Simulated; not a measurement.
# Mg32O31H (charge −1): single-point calculation (part 2 of 2)

The same run, continued: Mg32O31H (defect cell, 64 atoms in the cell, total charge −1); DFT, HSE06, PAW, plane waves; cutoff 420 eV, 1×1×1 k-mesh, Fermi–Dirac smearing of 0.01 eV.

**Output, continued**
```
--- Per-component energies (eV) ---
  E_band       = -10928.888820
  E_kinetic    = 8074.844930
  E_local      = -51624.074581  (includes V_loc(G=0)·N_el)
  E_nonlocal   = 4473.417091
  E_hartree    = 17947.149369
  E_xc         = -2672.442043
  E_vxc        = -3393.730682  (∫ρ·V_xc dr)
  E_exx        = -2271.779097  (= α·E_x^exact, valence–valence)
  E_paw        = -12615.639025  (= ΣΔE_a)
  E_vpaw       = 189.821420  (= ΣTr[D̂ρ^β])
  E_aug_tail   = 0.075877  (compensation charges beyond the density's cutoff)
  E_ewald      = -40558.928233
  E_core_change = -1.942652  (= ΣΔE_core)
  E_smearing   = -0.000000  (= −TS)
  E_closure    = 0.000002  (closes the sum)
  E_deformation_potential = -18.207896  (in the stress; not in F)
  Σ components = -79249.318362   (vs F -79249.318362, Δ=1.46e-11)
--- Forces (eV/Å), atoms counted from 1 ---
  atom   1  O     -0.00257244     0.01064767     0.01069199
  atom   2  O     -0.00499588    -0.00385453    -0.00589647
  atom   3  O     -0.00531636    -0.00620338    -0.00428725
  atom   4  O      0.00275079     0.00310596     0.00318394
  atom   5  O      0.01043056     0.01074905    -0.00272442
  atom   6  O      0.01049946    -0.00258274     0.01069360
  atom   7  O     -0.00367418    -0.00502451    -0.00502795
  atom   8  O     -0.01185140    -0.01174305     0.00510429
  atom   9  O     -0.07773948    -0.07829188     0.00872010
  atom  10  O     -0.01396432     0.00842792     0.00345122
  atom  11  O     -0.02727229     0.04396178    -0.00723445
  atom  12  O      0.00798272    -0.01379377     0.00331993
  atom  13  O      0.04464989    -0.02747128    -0.00653235
  atom  14  O      0.01198288     0.01173631     0.02107458
  atom  15  O      0.07985739     0.07992958    -0.04035259
  atom  16  O     -0.01186554     0.00525795    -0.01186216
  atom  17  O     -0.01409615     0.00337317     0.00874220
  atom  18  O     -0.07785839     0.00980131    -0.07862567
  atom  19  O     -0.02687186    -0.00679233     0.04398562
  atom  20  O      0.00839925     0.00322271    -0.01385124
  atom  21  O      0.01202934     0.02139385     0.01192636
  atom  22  O      0.04437216    -0.00642876    -0.02747457
  atom  23  O      0.08017853    -0.04106850     0.08064060
  atom  24  O      0.00934425    -0.07830696    -0.07849049
  atom  25  O     -0.00635081    -0.02702923     0.04500527
  atom  26  O     -0.00681093     0.04462653    -0.02762727
  atom  27  O     -0.03936332     0.07933064     0.07994172
  atom  28  O      0.00519604    -0.01200925    -0.01207011
  atom  29  O      0.00279453    -0.01364107     0.00835835
  atom  30  O      0.00269601     0.00863722    -0.01366651
  atom  31  O      0.02112244     0.01187983     0.01184976
  atom  32  H      0.04573169     0.04606596     0.04588169
  atom  33  Mg     0.00199452    -0.00202967    -0.00217892
  atom  34  Mg    -0.00083444     0.01561202     0.00363035
  atom  35  Mg    -0.00109173     0.00326097     0.01554438
  atom  36  Mg     0.03289402    -0.03113759    -0.03162872
  atom  37  Mg    -0.00070597    -0.00150612    -0.00167912
  atom  38  Mg     0.00402688    -0.02832969     0.00071741
  atom  39  Mg     0.00462758     0.00080721    -0.02819928
  atom  40  Mg    -0.09036186     0.03154252     0.03233439
  atom  41  Mg     0.00330363    -0.00115422     0.01548851
  atom  42  Mg    -0.03174603     0.03563969    -0.03052735
  atom  43  Mg     0.00043842     0.00450485    -0.02844569
  atom  44  Mg     0.03062088    -0.08883622     0.03085641
  atom  45  Mg    -0.00147652     0.00185172    -0.00193436
  atom  46  Mg     0.01612030    -0.00101885     0.00349744
  atom  47  Mg    -0.00139886    -0.00058576    -0.00159528
  atom  48  Mg    -0.02770617     0.00388574     0.00071756
  atom  49  Mg     0.00334518     0.01563291    -0.00096369
  atom  50  Mg     0.00026853    -0.02831828     0.00396575
  atom  51  Mg    -0.03188364    -0.02996462     0.03651711
  atom  52  Mg     0.03197467     0.03129261    -0.08954598
  atom  53  Mg    -0.00147618    -0.00197110     0.00185782
  atom  54  Mg    -0.00126228    -0.00139998    -0.00075076
  atom  55  Mg     0.01603746     0.00310627    -0.00095977
  atom  56  Mg    -0.02788532     0.00067719     0.00401812
  atom  57  Mg     0.02646715     0.02708057     0.02768425
  atom  58  Mg     0.00942617     0.00877904    -0.02105937
  atom  59  Mg     0.00965012    -0.02135317     0.00942069
  atom  60  Mg     0.03159282    -0.00457564    -0.00493348
  atom  61  Mg    -0.02049432     0.00891810     0.00925220
  atom  62  Mg    -0.00448335     0.03132954    -0.00495463
  atom  63  Mg    -0.00465561    -0.00487149     0.03132041
  atom  64  Mg    -0.04523440    -0.04531751    -0.04498787
  max |Σ_I F_I| component: 6.74e-4 eV/Å
--- Charged-cell corrections in eV (Makov–Payne, q = -1.000 e, ε = 9.800) ---
  F (periodic)     = -79249.318362  (uncorrected; the corrections below are reported, never added to it)
  E_corr1          = +0.247306  (monopole, q²α_M/2εL)
  F Makov-Payne    = -79249.071056  (F + E_corr1; no measured alignment; for a localised charge, not one spread in a band: unchecked)
--- Band table (eV) ---
  k-point 0: bands = ["-70.0698", "-70.0009", "-69.9854", "-69.9832", "-69.9831", "-69.9673", "-69.9672", "-69.9670", "-69.9591", "-69.9570", ... 108 levels left out ..., "-34.7101", "-34.5680", "-34.5659", "-34.5658", "-34.5605", "-34.5605", "-34.5504", "-34.5299", "-34.5026", "-34.5024", "-11.9046", "-11.5317", "-11.5317", "-11.4148", "-11.1993", "-11.1992", "-11.0644", "-10.9468", "-10.9467", "-10.9277", "-10.8668", "-10.7752", "-10.7688", "-10.7686", "-10.7272", "-10.7269", "-10.7253", "-10.6662", "-10.6660",
      "-10.5737", "-10.5736", "-10.5520", "-10.5241", "-10.5117", "-10.5116", "-10.4982", "-10.4631", "-10.4629", "-10.4279", "-10.3465", "-10.3464", "1.9444", "2.1366", "2.1367", "2.2640", "2.4440", "2.6094", "2.6094", "2.6631", "2.6977", "2.6978", "2.7239", "2.7800", "2.7801", "2.8545", "2.8656", "2.8658", "2.9499", "2.9657", "2.9658", "3.0452", "3.0707", "3.0708", "3.1123", "3.2449", "3.2449", "3.3797", "3.4805", "3.4805",
      "4.0263", "4.0692", "4.0707", "4.0707", "4.1333", "4.1333", "4.1684", "4.2515", "4.2944", "4.2944", "4.4846", "4.4846", "4.8603", "4.8624", "4.8717", "4.8718", "4.9192", "4.9192", "4.9608", "5.0246", "5.0246", "5.1927", "5.2250", "5.2250", "5.3128", "5.3149", "5.3149", "5.3733", "5.3956", "5.3956", "5.4560", "5.4775", "5.4776", "5.5601", "5.5601", "5.5790", "5.6310", "5.6310", "5.6637", "5.7000",
      "5.7248", "5.7251", "5.7252", "5.7429", "5.7501", "5.7847", "5.7847", "5.8262", "5.8262", "5.9042", "5.9042", "5.9194", "6.0588", "6.0588", "6.1442", "6.1800", "6.1801", "6.1833", "6.2450", "6.2451", "6.2791", "6.2791", "6.2810", "6.5929", "6.5929", "7.7740", "11.7035", "14.4983", "14.9039", "14.9042", "15.9567", "16.3237", "16.3238", "16.3786", "16.8303", "16.8305", "17.1044", "17.1124", "17.1125", "17.4468",
      "17.6674", "17.9914", "17.9915", "18.0796", "18.0797", "18.0856", "18.1405", "18.1619", "18.1619", "18.4448", "18.4692", "18.4692", "18.6932", "18.6932", "18.8267", "19.1133", "19.1472", "19.1755", "19.1756", "19.1962", "19.1962", "19.3976", "19.3977", "19.6241", "19.6362", "19.6362", "20.1043", "20.3037", "20.3037", "20.3358", "20.3735", "20.4605", "20.4605", "20.5903", "20.5904", "20.6039", "20.6763", "20.7081", "20.7082", "20.8531",
      "20.8532", "20.8923", "20.8923", "20.9574", "21.1589", "21.1926", "21.1927", "21.3244", "21.3245", "21.4079", "21.4171"]
--- Löwdin populations: 64 sites ---
  site symbol       q [e]
     0      O      7.4230
     1      O      7.4271
     2      O      7.4271
     3      O      7.4221
     4      O      7.4230
     5      O      7.4230
     6      O      7.4271
     7      O      7.4221
     8      O      7.4401
     9      O      7.4231
    10      O      7.4207
    11      O      7.4231
    12      O      7.4207
    13      O      7.4194
    14      O      7.4305
    15      O      7.4221
    16      O      7.4231
    17      O      7.4401
    18      O      7.4207
    19      O      7.4231
    20      O      7.4194
    21      O      7.4207
    22      O      7.4305
    23      O      7.4401
    24      O      7.4207
    25      O      7.4207
    26      O      7.4305
    27      O      7.4221
    28      O      7.4231
    29      O      7.4231
    30      O      7.4194
    31      H      1.7218
    32     Mg      8.4456
    33     Mg      8.4434
    34     Mg      8.4434
    35     Mg      8.7093
    36     Mg      8.4441
    37     Mg      8.4434
    38     Mg      8.4434
    39     Mg      8.4717
    40     Mg      8.4434
    41     Mg      8.7092
    42     Mg      8.4434
    43     Mg      8.4717
    44     Mg      8.4456
    45     Mg      8.4434
    46     Mg      8.4441
    47     Mg      8.4434
    48     Mg      8.4434
    49     Mg      8.4433
    50     Mg      8.7091
    51     Mg      8.4717
    52     Mg      8.4456
    53     Mg      8.4441
    54     Mg      8.4434
    55     Mg      8.4434
    56     Mg      8.4457
    57     Mg      8.4443
    58     Mg      8.4444
    59     Mg      8.4430
    60     Mg      8.4443
    61     Mg      8.4430
    62     Mg      8.4430
    63     Mg      8.4570
  spilling = 0.009860 (of n_electrons = 508.000000)
```

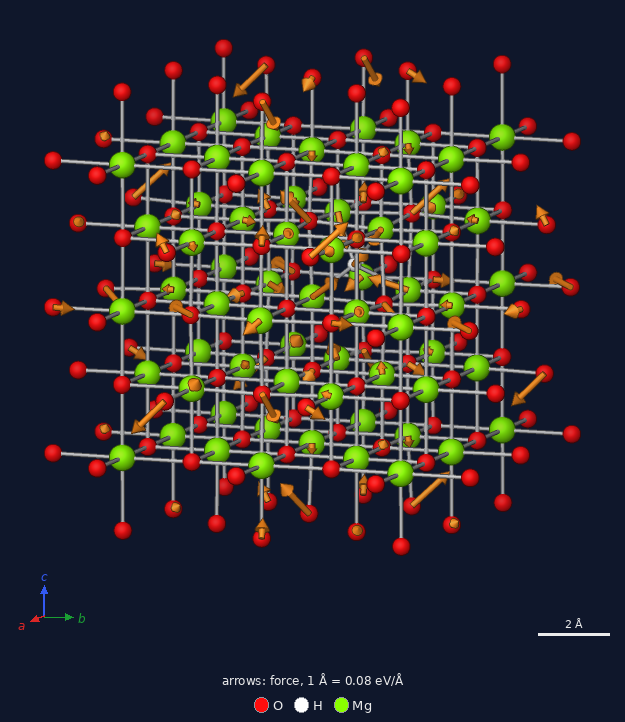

Fig. 1: Forces on the atoms as orange arrows (ball-and-stick view of the cell of the calculation, seen slightly off an axis; bonded neighbours outside the cell are drawn too); the smallest are left out. The largest act on O15, O23, O27 (0.12 eV/Å); O9, O18, O24 (0.11 eV/Å); Mg40, Mg44, Mg52 (0.10 eV/Å); H32 (0.08 eV/Å), among others. Atoms are counted from 1 in the order of the input and aren't labelled in the picture. 

**Summary**

| quantity | value |
| --- | --- |
| outcome | converged |
| electrons treated | 508 |
| free energy | −79249.3184 eV |
| Fermi energy | 13.101 eV |
| largest force (length of the vector) | 0.121 eV/Å |
| hardware | 8 threads of Intel Xeon, 18 GiB of memory available, shared host |
| wall time | 87 s (CPU time 11 min) |
| peak memory | 3.7 GiB |

**Notes**

The k-point mesh may be coarse for a cell of this size, so the results may not be converged.
